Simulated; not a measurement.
# Geometry relaxation of C (part 2 of 2)

The same run, continued: C (P4mm, 3 atoms in the cell); DFT PBE, scalar-relativistic, plane waves, PAW, no spin polarisation; cutoff 420 eV, 20×20×10 k-mesh, Gaussian smearing of 0.1 eV. The structure was made by a generator, so it may or may not be a known phase.

Geometry of the input (Å; fractional positions):
```
2.3450  0.0000  0.0000
0.0000  2.3450  0.0000
0.0000  0.0000  4.7840
C  0.0000  0.0000  0.5109
C  0.0000  0.0000  0.8175
C  0.5000  0.5000  0.4656
```

**Output, continued**
```
SCF iter   1: F=—  HF=-743.751327 eV  |F-HF|=—  |Δ(HF+E_count)|=         —  Δρ=9.40e-4  dr2=3.18e-4  ethr=2.81e-6  ⟨swp⟩=2.6  Hψ=36150  notcnv=0
preconditioner: auto → LDOS  [metal: Δε(μ)=0.013 eV  Ē_g=12.482 eV  σ=0.100 eV  W_gap=0.07  n_scr=2 (ndim 8)  ℏωp=24.8 eV  f_vac=0.031  D(μ)=0.75/eV (n_scr^D=2)  β→1.0]
SCF iter   2: F=—  HF=-743.751305 eV  |F-HF|=—  |Δ(HF+E_count)|=   2.14e-5  Δρ=3.68e-4  dr2=7.40e-5  ethr=2.65e-6  ⟨swp⟩=2.2  Hψ=5324  notcnv=0
SCF iter   3: F=—  HF=-743.751340 eV  |F-HF|=—  |Δ(HF+E_count)|=   3.43e-5  Δρ=8.49e-5  dr2=2.33e-6  ethr=6.17e-7  ⟨swp⟩=2.1  Hψ=5579  notcnv=0
SCF iter   4: F=—  HF=-743.751340 eV  |F-HF|=—  |Δ(HF+E_count)|=   7.81e-8  Δρ=1.97e-5  dr2=1.09e-7  ethr=1.94e-8  ⟨swp⟩=2.1  Hψ=5526  notcnv=0
SCF iter   5: F=-743.751340 eV  HF=-743.751340 eV  |F-HF|=2.41e-9  |Δ(HF+E_count)|=   5.77e-9  Δρ=3.57e-6  dr2=1.99e-9  ethr=2.19e-10  ⟨swp⟩=8.5  Hψ=23009  notcnv=0
SCF 8 converged in 5 iterations: F = -743.751340 eV  dr2 = 1.99e-9
relax step   8: F+E_penalty+E_count = -743.75133989 eV  Δ(F+E_penalty+E_count) = +3.278e-4 eV  max|allowed force component| = 1.096e-3 eV/Å  Δτ_max = 0.0038 Å  P = +0.012 GPa  Ω = 26.880 Å³  energy of the carried Pulay correction = -3.657e-4 eV  (5 SCF iters, dr2 threshold 2.63e-8 eV, accepted)
iter 1 solved again at ethr=6.71e-8 eV; its pass at ethr=3.10e-3 eV (dr2=8.06e-6 eV) is discarded
SCF iter   1: F=—  HF=-743.751690 eV  |F-HF|=—  |Δ(HF+E_count)|=         —  Δρ=2.83e-5  dr2=2.96e-8  ethr=6.71e-8  ⟨swp⟩=4.1  Hψ=37243  notcnv=0
preconditioner: auto → LDOS  [metal: Δε(μ)=0.005 eV  Ē_g=12.483 eV  σ=0.100 eV  W_gap=0.03  n_scr=2 (ndim 8)  ℏωp=24.8 eV  f_vac=0.028  D(μ)=0.75/eV (n_scr^D=2)  β→1.0]
SCF iter   2: F=—  HF=-743.751737 eV  |F-HF|=—  |Δ(HF+E_count)|=   4.63e-5  Δρ=2.31e-6  dr2=5.69e-10  ethr=2.47e-10  ⟨swp⟩=2.5  Hψ=6767  notcnv=0
SCF iter   3: F=—  HF=-743.751737 eV  |F-HF|=—  |Δ(HF+E_count)|=  7.79e-10  Δρ=6.35e-7  dr2=1.33e-10  ethr=1.00e-12  ⟨swp⟩=8.8  Hψ=24624  notcnv=0
SCF iter   4: F=-743.751737 eV  HF=-743.751737 eV  |F-HF|=1.43e-11  |Δ(HF+E_count)|=  1.88e-11  Δρ=1.99e-7  dr2=1.87e-11  ethr=1.00e-12  ⟨swp⟩=4.9  Hψ=19507  notcnv=0
SCF 9 converged in 4 iterations: F = -743.751737 eV  dr2 = 1.87e-11
relax step   9: F+E_penalty+E_count = -743.75173656 eV  Δ(F+E_penalty+E_count) = -3.967e-4 eV  max|allowed force component| = 9.079e-4 eV/Å  Δτ_max = 0.0000 Å  P = +0.021 GPa  Ω = 26.880 Å³  stress off target by 4.34e-2 GPa  SCF on the basis re-selected at this cell (its energy is not comparable with the rows above)  (4 SCF iters)
```

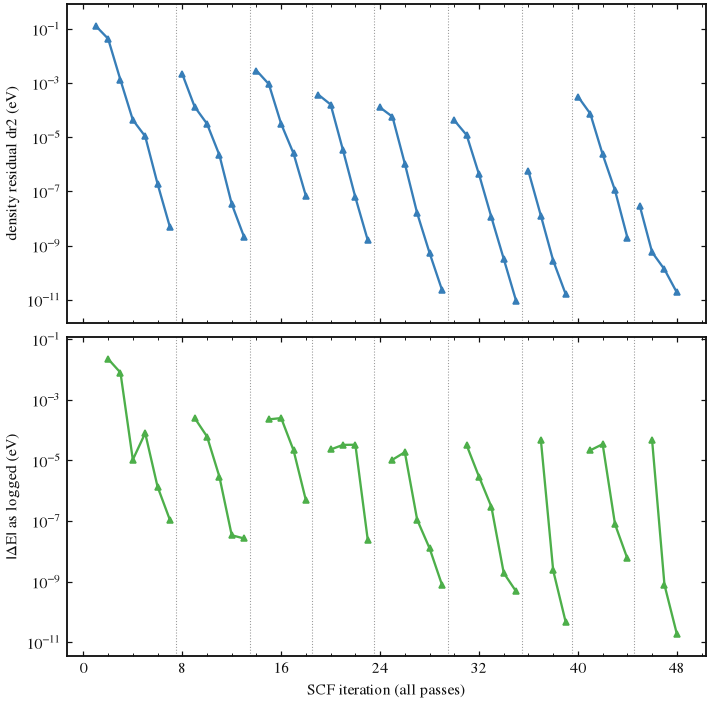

Convergence of the self-consistent field: density residual dr2 and size of the energy change against the SCF iteration. The dotted lines part the SCF passes of the relaxation: geometry steps, rejected trials and re-solves on a re-selected basis. The 9 passes take 4 to 7 iterations each, 48 in all.

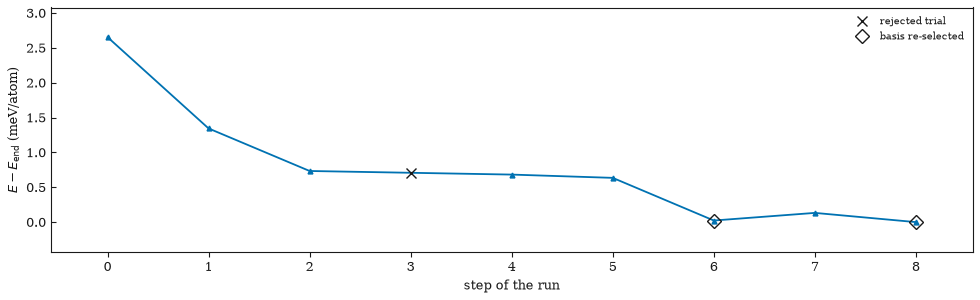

Progress of the relaxation, step by step (the first geometry is step 0 here and step 1 in the log).

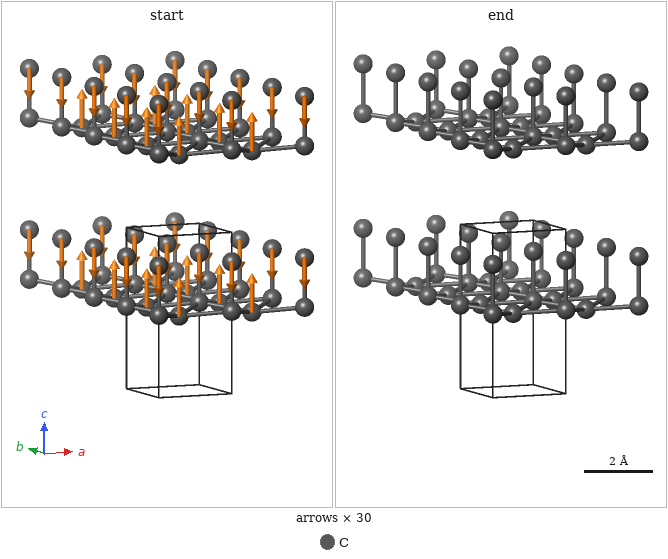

Before (left) and after (right) the relaxation, at one scale (ball-and-stick view of the cell of the calculation, repeated 2 × 4 × 2, seen slightly off an axis). The orange arrows give the displacements (without the part carried along by the change of the cell), magnified 30 times. C3 moves most relative to the cell: 0.039 Å. Cell: a = b 2.345 → 2.349 Å (+0.1 %), c 4.784 → 4.874 Å (+1.9 %). Volume +2.2 %. Among the angles that change: C3–C1–C3 165.1° → 168.0°. The space group stays P4mm (No. 99). The energy falls by 2.5 meV per atom in 6 geometry steps. Largest force component: 0.35 eV/Å at the start, 0.00091 eV/Å at the end. The pressure goes from −0.02 to 0.02 GPa. The line search rejected the trial step at point 3 (counted from 0) and went back. The energy change given includes the shifts at the re-selections in mid-walk, which come without any move. A last SCF at the same geometry on a re-selected plane-wave basis shifts the energy by −0.1 meV per atom. (Atoms are counted from 1 in the order of the input.)

```
basis re-selected at this cell: Δ(F+E_penalty+E_count) = -3.967e-4 eV, ΔP = +0.010 GPa vs the last step (what re-selecting the basis moved, of the pressure what is left beyond the Pulay correction that the steps carried, after the strain that the cell walked since its last selection, with what the two solves' SCF thresholds leave and, on support functions, any second-order correction that the steps lacked; it is no measure of the basis error at this ecutwfc). This SCF's stress stands 4.34e-2 GPa from its target on what of the cell is left free (relax.cell.stress_tol is 5.00e-2 GPa) and its largest allowed force component is 9.08e-4 eV/Å (relax.f_tol is 1.00e-2 eV/Å): within both
SCF converged after 4 iterations
Free energy (F): -743.751737 eV
Harris-Foulkes:  -743.751737 eV  (|F-HF|=1.43e-11)
Internal energy: -743.747998 eV  (E = F + TS)
E sigma→0 (E₀):  -743.749867 eV
Entropy (-TS):   -0.003738 eV (-1.246 meV/atom)
Fermi energy:    6.388638 eV
--- Per-component energies (eV) ---
  E_band       = -14.486484
  E_kinetic    = 253.803760
  E_local      = -475.797348  (includes V_loc(G=0)·N_el)
  E_nonlocal   = 82.853074
  E_hartree    = 157.464569
  E_xc         = -140.751573
  E_vxc        = -174.128429  (∫ρ·V_xc dr)
  E_paw        = -294.659795  (= ΣΔE_a)
  E_vpaw       = -16.146633  (= ΣTr[D̂ρ^β])
  E_aug_tail   = 0.000013  (compensation charges beyond the density's cutoff)
  E_ewald      = -326.660699
  E_smearing   = -0.003738  (= −TS)
  E_closure    = -0.000000  (closes the sum)
  Σ components = -743.751737   (vs F -743.751737, Δ=0.00e0)
--- Forces (eV/Å), atoms counted from 1 ---
  atom   1  C      0.00000000    -0.00000000     0.00079292
  atom   2  C      0.00000000     0.00000000     0.00011803
  atom   3  C      0.00000000     0.00000000    -0.00090643
  max |Σ_I F_I| component: 4.53e-6 eV/Å
--- Stress (GPa, compression-positive) ---
        0.010246      -0.000000       0.000000
       -0.000000       0.010246       0.000000
        0.000000       0.000000       0.043434
  P = ⅓ Tr σ = 0.0213 GPa (0.213 kbar)
--- Band table (eV; the first three rows and the last of 396) ---
  k-point 0: bands = ["-14.0081", "-5.7555", "0.2881", "2.9062", "2.9062", "7.8773", "11.2763", "11.2763", "13.0281", "16.0291"]
  k-point 1: bands = ["-14.0054", "-5.7920", "0.3927", "2.9069", "2.9069", "7.7937", "11.2721", "11.2721", "12.9509", "15.6960"]
  k-point 2: bands = ["-13.9983", "-5.8846", "0.6741", "2.9086", "2.9086", "7.5560", "11.2608", "11.2608", "12.7445", "15.2202"]
  k-point 395: bands = ["-5.2690", "-4.0623", "-4.0623", "-0.9901", "2.8758", "5.1833", "5.1833", "6.8819", "7.1808", "19.4829"]
--- Relaxed structure (7 steps of the walk, 6 accepted, 2 SCFs on fresh bases) ---
  F+E_penalty+E_count = -743.75173656 eV   max|allowed force component| = 9.079e-4 eV/Å   (the final SCF, on the basis selected at the relaxed cell)
  cell:  # Å, volume = 26.8803 Å³
    - [2.348529320011968, 2.372732209660232e-36, -6.89421070838877e-32]
    - [2.372732209660232e-36, 2.348529320011968, 0.0]
    - [-1.4064357921577974e-31, 0.0, 4.873516461025455]
  atoms:
    - { symbol: C, position: [-1.1634736389207233e-32, 4.118046071574423e-84, 0.509447380216052] }
    - { symbol: C, position: [3.476732991598397e-32, 0.0, 0.8109950781693628] }
    - { symbol: C, position: [0.5, 0.5, 0.4735837016145852] }
```

**Trajectory as extended XYZ (Å, eV, eV/Å), 9 frames, from step=1 to step=9**
```
3
Lattice="2.3450 0.0000 0.0000 0.0000 2.3450 0.0000 0.0000 0.0000 4.7840" Properties=species:S:1:pos:R:3:forces:R:3 step=1 energy=-743.74377 pressure_GPa=-0.02
C     0.0000    0.0000    2.4442    0.0000   0.0000  -0.2574
C     0.0000    0.0000    3.9107    0.0000   0.0000  -0.0891
C     1.1725    1.1725    2.2276    0.0000   0.0000   0.3465
3
Lattice="2.3481 0.0000 0.0000 0.0000 2.3481 0.0000 0.0000 0.0000 4.8188" Properties=species:S:1:pos:R:3:forces:R:3 step=2 energy=-743.74770 pressure_GPa=-0.19
C     0.0000    0.0000    2.4600    0.0000   0.0000  -0.1922
C     0.0000    0.0000    3.9258    0.0000   0.0000  -0.0246
C     1.1741    1.1741    2.2592    0.0000   0.0000   0.2168
3
Lattice="2.3477 0.0000 0.0000 0.0000 2.3477 0.0000 0.0000 0.0000 4.8687" Properties=species:S:1:pos:R:3:forces:R:3 step=3 energy=-743.74954 pressure_GPa=0.19
C     0.0000    0.0000    2.4796    0.0000   0.0000  -0.0088
C     0.0000    0.0000    3.9482    0.0000   0.0000   0.0350
C     1.1739    1.1739    2.3069    0.0000   0.0000  -0.0265
3
Lattice="2.3493 0.0000 0.0000 0.0000 2.3493 0.0000 0.0000 0.0000 4.8568" Properties=species:S:1:pos:R:3:forces:R:3 step=4 energy=-743.74964 pressure_GPa=-0.39 accepted=F
C     0.0000    0.0000    2.4721    0.0000   0.0000   0.0445
C     0.0000    0.0000    3.9437    0.0000   0.0000  -0.0519
C     1.1747    1.1747    2.2975    0.0000   0.0000   0.0074
3
Lattice="2.3481 0.0000 0.0000 0.0000 2.3481 0.0000 0.0000 0.0000 4.8629" Properties=species:S:1:pos:R:3:forces:R:3 step=5 energy=-743.74969 pressure_GPa=0.00
C     0.0000    0.0000    2.4765    0.0000   0.0000  -0.0004
C     0.0000    0.0000    3.9460    0.0000   0.0000   0.0017
C     1.1740    1.1740    2.3016    0.0000   0.0000  -0.0013
3
Lattice="2.3482 0.0000 0.0000 0.0000 2.3482 0.0000 0.0000 0.0000 4.8560" Properties=species:S:1:pos:R:3:forces:R:3 step=6 energy=-743.74983 pressure_GPa=-0.00
C     0.0000    0.0000    2.4724    0.0000   0.0000  -0.0009
C     0.0000    0.0000    3.9420    0.0000   0.0000  -0.0003
C     1.1741    1.1741    2.2973    0.0000   0.0000   0.0012
3
Lattice="2.3482 0.0000 0.0000 0.0000 2.3482 0.0000 0.0000 0.0000 4.8560" Properties=species:S:1:pos:R:3:forces:R:3 step=7 energy=-743.75167 pressure_GPa=0.10
C     0.0000    0.0000    2.4724    0.0000   0.0000  -0.0022
C     0.0000    0.0000    3.9420    0.0000   0.0000   0.0007
C     1.1741    1.1741    2.2973    0.0000   0.0000   0.0015
3
Lattice="2.3485 0.0000 0.0000 0.0000 2.3485 0.0000 0.0000 0.0000 4.8735" Properties=species:S:1:pos:R:3:forces:R:3 step=8 energy=-743.75134 pressure_GPa=0.01
C     0.0000    0.0000    2.4828    0.0000   0.0000   0.0011
C     0.0000    0.0000    3.9524    0.0000   0.0000  -0.0001
C     1.1743    1.1743    2.3080    0.0000   0.0000  -0.0010
3
Lattice="2.3485 0.0000 0.0000 0.0000 2.3485 0.0000 0.0000 0.0000 4.8735" Properties=species:S:1:pos:R:3:forces:R:3 step=9 energy=-743.75174 pressure_GPa=0.02
C     0.0000    0.0000    2.4828    0.0000   0.0000   0.0008
C     0.0000    0.0000    3.9524    0.0000   0.0000   0.0001
C     1.1743    1.1743    2.3080    0.0000   0.0000  -0.0009
```

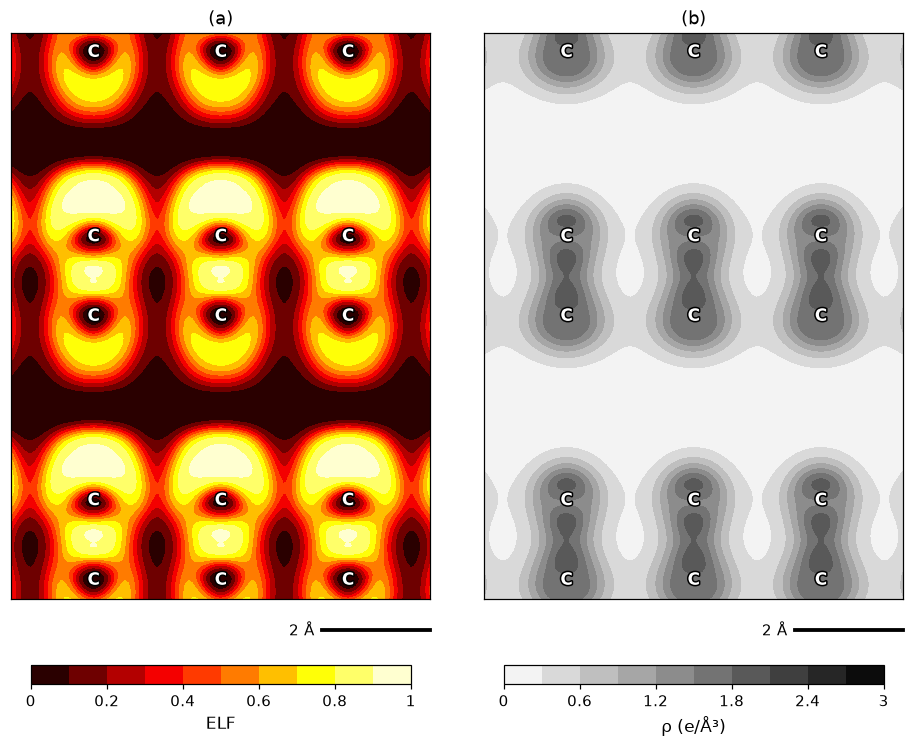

(a) ELF; (b) valence electron density on the (010) plane of the conventional cell. Atoms in the plane: C. Away from the nuclei the density in this plane falls to 0.02 e/Å³ at its lowest. In a PAW calculation such maps are meaningful between the atoms, not at the nuclei.

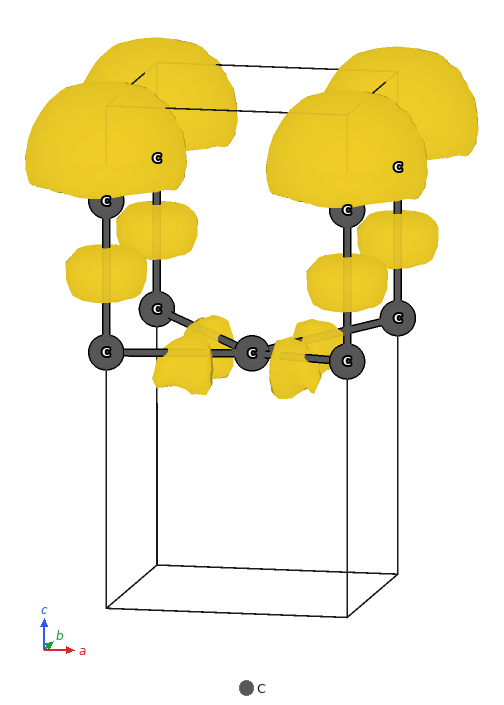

Isosurface of the electron localisation function at 0.8 (yellow), seen slightly off an axis. Core shells and regions of very low density are left out. Sticks mark near contacts. The outline is the cell set on symmetry axes. Along the contacts the grid gives the following. C–C (1.67 Å): the ELF peaks at about 0.85 between the atoms, as expected for localised, shared-pair bonding.

**Key numbers**

```csv
quantity,value
outcome,converged
space group (tolerance 0.01 Å),P4mm (99)
electrons treated,12
free energy,−743.7517 eV
Fermi energy,6.389 eV
gap on the k-point mesh,none (metallic)
pressure,0.02 GPa
final volume,26.88 Å³
largest force (length of the vector) at the end,0.001 eV/Å
final cell,"a = 2.349 Å, b = 2.349 Å, c = 4.874 Å, α = 90.00°, β = 90.00°, γ = 90.00°"
wall time,3.5 min
peak memory,0.47 GiB
```

Hardware: one thread of Intel Xeon at 2.5 GHz (Skylake/Cascade Lake). The host was shared, and the program was a development build.
